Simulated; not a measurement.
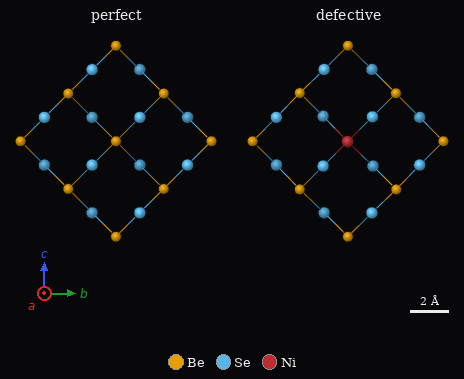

Left: perfect BeSe. Right: the same region with one point defect, after relaxing the atoms in a supercell of 64 sites. A ball-and-stick model of the atoms within 5.4 Å of one point, in a slice 3.4 Å thick across the line of sight, seen along the a axis.

These are results of DFT, PBEsol, PAW, plane waves, not measurements. (plane-wave cutoff 420 eV; k-point mesh 1 × 1 × 1; mesh shifted by (0.25, 0.25, 0.25); collinear spin) Fermi-Dirac smearing of 0.01 eV. A uniform background neutralises the charged cell. The axes drawn are those of the host's conventional cell.

Which defect is it?

A beryllium atom is replaced by nickel.

The charge state of the cell is +1.

How does the lattice respond?

In the host the Be atom has 4 Se at 2.22 Å; the Ni atom ends with 4 Se at 2.31 Å. Of the host's atoms, a selenium atom moves furthest from its site, by 0.10 Å. The cell's net moment is 3.00 μB.

Limits of the set-up: the cell is charged, on a uniform background, and energies carry no finite-size correction.

Timing: the PBEsol relaxation behind this (64 atoms in its input) took 6.5 s on one NVIDIA GB200 GPU, with 8 threads of Arm Neoverse V2. The machine was shared with other jobs. The program was a development build.
